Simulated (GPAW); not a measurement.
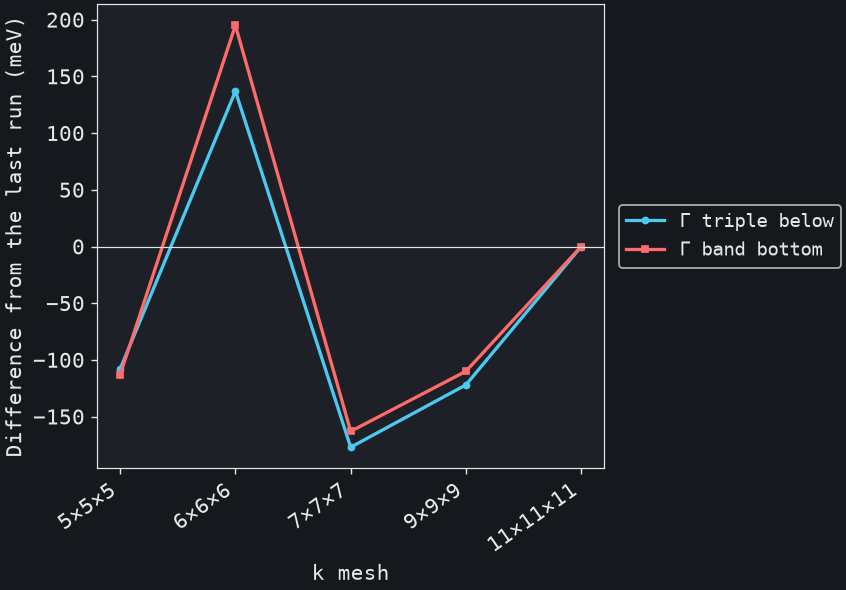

Levels of simple cubic Au, space group Pm-3m, 1 atom in the cell (cubic a = 2.748 Å), a metal, as the k mesh is raised at fixed smearing. Each is counted from the Fermi level of its run and named by k point, degeneracy (spin aside) and its side in the last run; the band bottom is the lowest valence level above the core-like shells. Method: TPSS, GPAW PAW data sets (gpaw-data 1.2.1), no spin polarisation, no spin-orbit coupling, 450 eV cutoff, Fermi-Dirac smearing of 0.05 eV (GPAW).

How do these levels converge with the mesh?

They move together: their mean lies up to 170 meV from that of the last run, and each level follows the mean within 29 meV. So it is mostly the Fermi level that moves: it is fixed by counting states on the mesh. The last step, from 9×9×9 to 11×11×11, still moves them by up to 122 meV.

| k mesh | Γ triple below (eV) | Γ band bottom (eV) |
| --- | --- | --- |
| 5×5×5 | −1.522 | −7.814 |
| 6×6×6 | −1.277 | −7.506 |
| 7×7×7 | −1.591 | −7.864 |
| 9×9×9 | −1.536 | −7.811 |
| 11×11×11 | −1.414 | −7.701 |

The PAW data sets were made with another functional. Spin-orbit coupling is left out, which matters for Au. The cell was built by a generator and needn't be a form met in nature.

Cost: 5 timed runs behind this took 11 to 53 s of wall time each (median 21 s), on one thread of AMD EPYC 7R13 (Zen 3). The hosts were shared with other jobs, which can slow a run.
